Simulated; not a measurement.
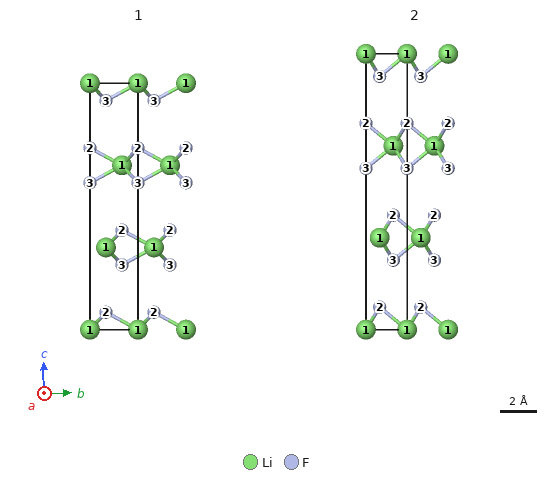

Two geometries of crystalline LiF$_{2}$ (built on the 3R molybdenite_160 type) (coarse preliminary run), drawn at one scale. One is the start of a relaxation, the other its converged end. Style: ball-and-stick. Shown: the conventional cell (3 times the calculation's cell), repeated 1 × 2 × 1 with one cell outlined, along the a axis. Lengths and directions refer to the drawn axes.

Method: DFT PBE, scalar-relativistic, plane waves, PAW. (plane-wave cutoff 420 eV; k-point mesh 6 × 6 × 6; occupations gaussian; smearing width 0.1 eV; collinear spin; cell and atoms relaxed; force threshold 0.04 eV/Å; at most 70 steps)

Question: Which of the two is the end point?

Answer: Structure 1 is the relaxed one. Case: 3R molybdenite type (R3m, No. 160). Over 11 accepted moves (15 points after the start) the energy falls by 284 meV per atom. The largest force component goes from 0.42 to 0.02 eV/Å. Pressure: 2.65 GPa at the start and 0.30 GPa at the end. The line search rejected the trial step at point 3 of the run, counted from 0. The SCF was repeated 3 times at an unchanged geometry on a basis and grid sized afresh for the cell, which shifted the energy by 36.7 meV per atom at most. The largest moves relative to the cell, 0.15 Å, are those of F2 and F3. F2 goes along −c. Li stays in place. The volume changes by +22.0 %, with a = b 2.648 → 3.094 Å (+16.8 %), c 15.379 → 13.743 Å (−10.6 %). Some distances before and after: Li1–F2 1.979 → 2.032 Å. Bond angles that change, for instance: F2–Li1–F3 78.9° → 57.0°, F2–Li1–F2 84.0° → 99.1°, Li1–F2–Li1 84.0° → 99.1°. The space group stays R3m (No. 160). The run took 58 s on 1 thread of Arm Neoverse V2 (shared host), peak memory 0.3 GiB.
